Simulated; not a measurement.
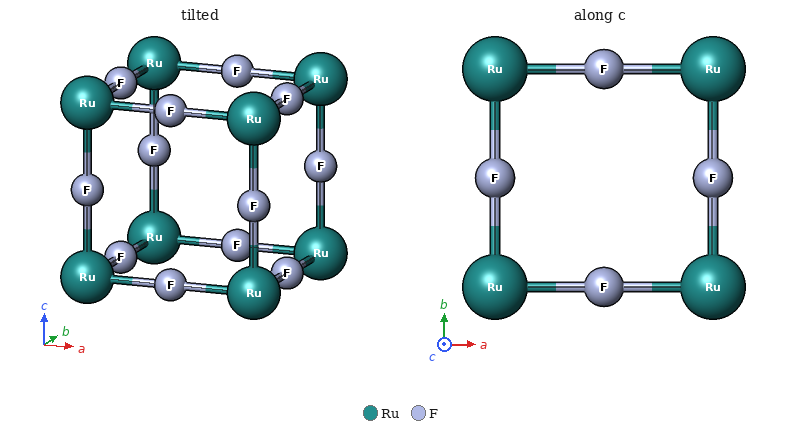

Ball-and-stick representation of a periodic structure, projected slightly off an axis and along the c axis. The conventional unit cell is drawn as a box. Cell: a = 3.96 Å, b = 3.96 Å, c = 3.96 Å, α = 90.00°, β = 90.00°, γ = 90.00°.

About the cell: it is a generated cell, made by putting these elements into a known structure type (the compound may or may not exist in this form), and it is unrelaxed. It was run through an electronic-structure code as a DFT input.

Give a description of the structure.

The stoichiometry is RuF3. The space group is Pm-3m (No. 221); the lattice is primitive cubic. Prototype: ReO₃ type. The cell has 4 atoms, namely 1 Ru, 3 F. Each Ru atom is coordinated by six F in an octahedral arrangement at about 2.0 Å. Around each F lie two Ru in a linear arrangement at about 2.0 Å. The bonds build a three-dimensional framework.

Computational set-up: unnamed code, DFT, PAW plane waves, r2SCAN, a 500 eV plane-wave basis, k-points about 0.27 Å⁻¹ apart, Fermi-Dirac smearing of 0.1 eV, collinear spins.

Which atoms carry magnetic moments in this run, and how do they order?

The state reached is ferromagnetic. Sizes: Ru 0.7 μB; net moment 2.1 μB in the run's cell of 8 atoms.

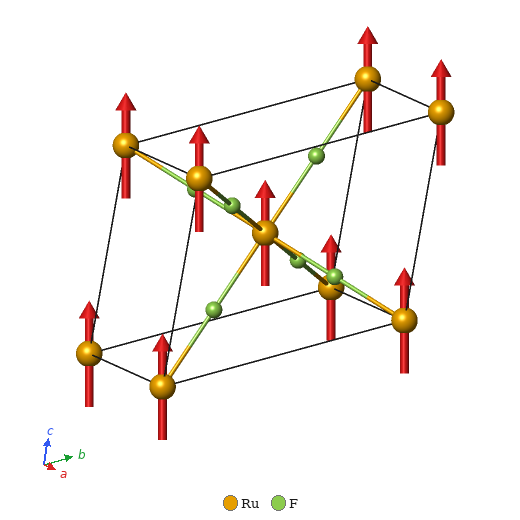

Site moments above 0.25 μB as arrows, small induced ones on non-metal atoms left out (red along the largest or up, blue against, purple across). The run's cell of 8 atoms is drawn, so axes and origin can differ from the first picture.

Metal or not?

A metal: bands cross the Fermi level.

What net charge does each kind of atom have (Bader)?

Ru +1.91 e; F -0.64 e.

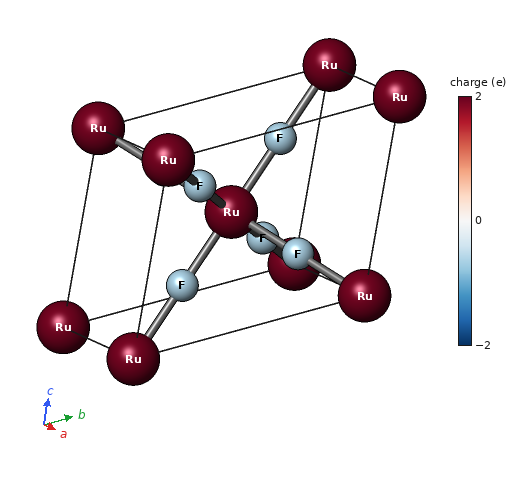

The atoms coloured by those charges. The run's cell of 8 atoms is drawn, so axes and origin can differ from the first picture.

Is the structure relaxed at this level of theory?

Nearly. All forces vanish to within 0.01 eV/Å. The pressure is 0.4 GPa, so the cell would expand.

Time and hardware: the run behind this (8 atoms in its input) took 2.6 min on one thread (processor not recorded). The program was a development build.
